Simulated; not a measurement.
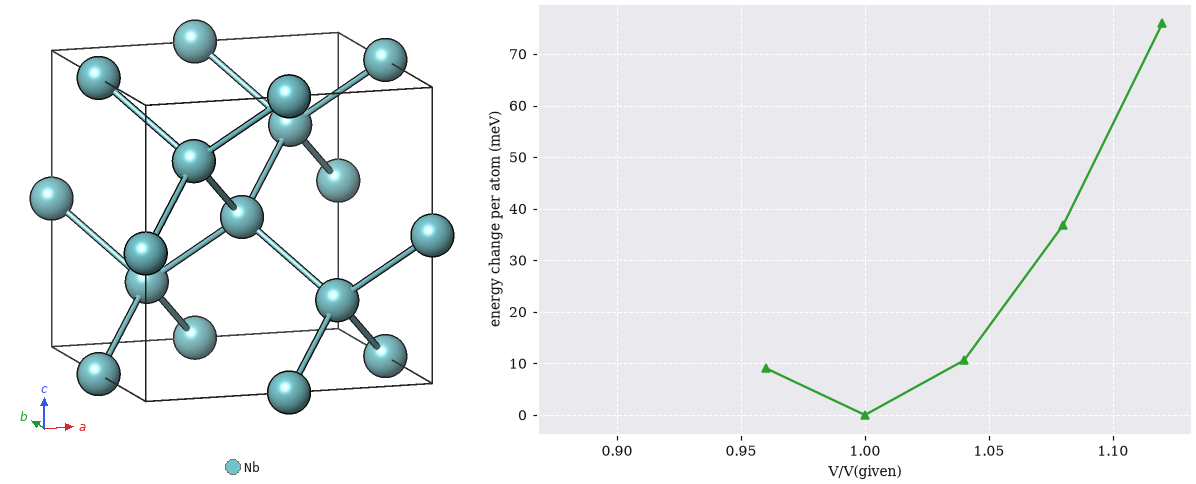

The figure shows the energy change per atom against V/V(given) for Nb, space group Fd-3m (No. 227). The conventional cell is drawn beside the plot.

Structure:
```cif
data_structure
_symmetry_space_group_name_H-M 'P 1'
_symmetry_Int_Tables_number 1
_cell_length_a 4.0705
_cell_length_b 4.0705
_cell_length_c 4.0705
_cell_angle_alpha 60.000
_cell_angle_beta 60.000
_cell_angle_gamma 60.000
_cell_volume 47.69
loop_
_atom_site_label
_atom_site_type_symbol
_atom_site_fract_x
_atom_site_fract_y
_atom_site_fract_z
_atom_site_occupancy
Nb1 Nb 0.12500 0.12500 0.12500 1
Nb2 Nb 0.87500 0.87500 0.87500 1
```

Computed with an electronic-structure code: plane-wave DFT, scalar-relativistic PAW made under PBE with cores redone for the functional, no dispersion; the given relaxed cell is scaled uniformly, energy at zero smearing counts from the unscaled cell, pressure at the given Fermi-Dirac smearing is positive in compression. Level: LDA, no spin polarisation.

wave cutoff 420 eV; smearing width 0.1 eV; k mesh 11×11×11.

V(given) is 23.85 Å³/atom.

The points at V/V(given) 0.88 and 0.92 are left out of the plot. What values does the calculation give there?

```csv
V/V(given),energy change per atom (meV)
0.88,106
0.92,43
```

Timing: 7 timed runs behind this (inputs of 2 atoms) took 1.1 to 1.6 s of wall time each (median 1.2 s), on 2 threads of Arm Neoverse V1. The hosts were shared, and the program was a development build.
